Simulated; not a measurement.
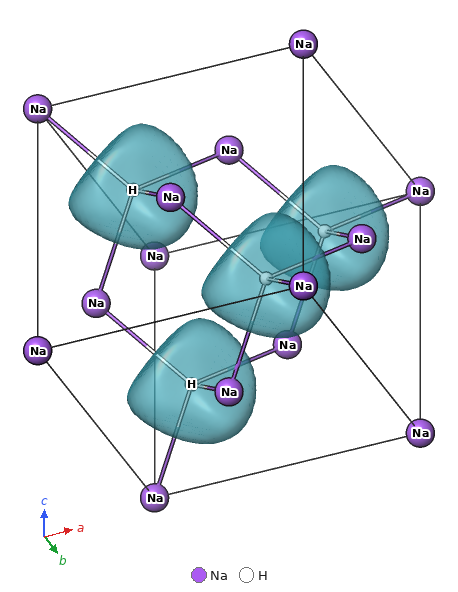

The picture shows: NaH. Isosurface of the electron localisation function at 0.85 (cyan), seen at an oblique angle. Core shells and regions of very low density are left out. Sticks mark near contacts.

Space group F-43m; started from the zincblende prototype, which need not be the ambient phase.

All numbers below come from DFT, LDA, plane waves, PAW.

Describe the localisation domains.

Answer. The ELF exceeds this value in four regions around hydrogen nuclei, counted in one cell of 8 atoms. Any copies at cell faces, edges or corners count once. Profiles from the grid: Na–H (2.25 Å): the ELF climbs to about 1 towards the hydrogen; an ionic contact to a hydride ion.

Timing: the LDA single point behind this (2 atoms in its input) needed 0.85 s of wall time on 2 threads of Arm Neoverse V1, with a peak memory of 0.25 GiB. The host was shared with other jobs. The program was a development build.
